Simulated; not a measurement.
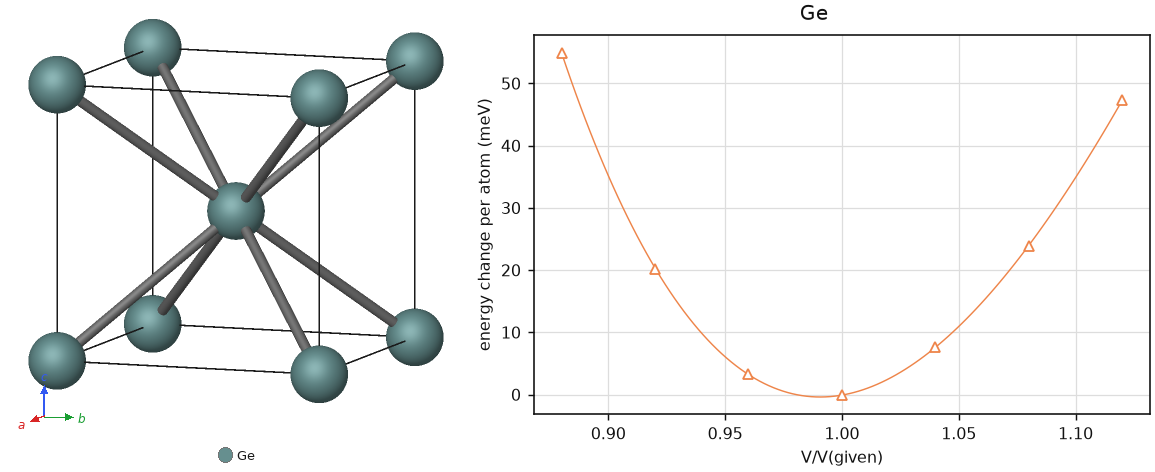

The plot gives the computed energy change per atom against V/V(given) for Ge, space group Im-3m (No. 229). The conventional cell is drawn beside the plot.

Starting cell:
```
CELL_PARAMETERS angstrom
-1.70526 1.70526 1.70526
1.70526 -1.70526 1.70526
1.70526 1.70526 -1.70526
ATOMIC_POSITIONS crystal
Ge 0.00000 0.00000 0.00000
```

Computed with an electronic-structure code: plane-wave DFT, scalar-relativistic PAW made under PBE with cores redone for the functional, no dispersion; the given relaxed cell is scaled uniformly, energy at zero smearing counts from the unscaled cell, pressure at the given Fermi-Dirac smearing is positive in compression. Level: RPBE, no spin polarisation.

wave cutoff 420 eV; smearing width 0.1 eV; k mesh 15×15×15.

V(given) is 19.83 Å³/atom.

From this curve and the settings, what does the calculation give for the pressure at the same points?

The pressure falls from 9.31 GPa at V/V(given) 0.88 to −5.33 GPa at 1.12, and changes sign near 0.99.

```
V/V(given)  pressure (GPa)
      0.88            9.31
      0.92            5.26
      0.96            2.09
      1.00           -0.41
      1.04           -2.41
      1.08           -4.03
      1.12           -5.33
```

Timing: 7 timed runs behind this (RPBE equation of state) took 0.64 to 1.1 s of wall time each (median 0.75 s), on 2 threads of Arm Neoverse V2. The hosts were shared, and the program was a development build.
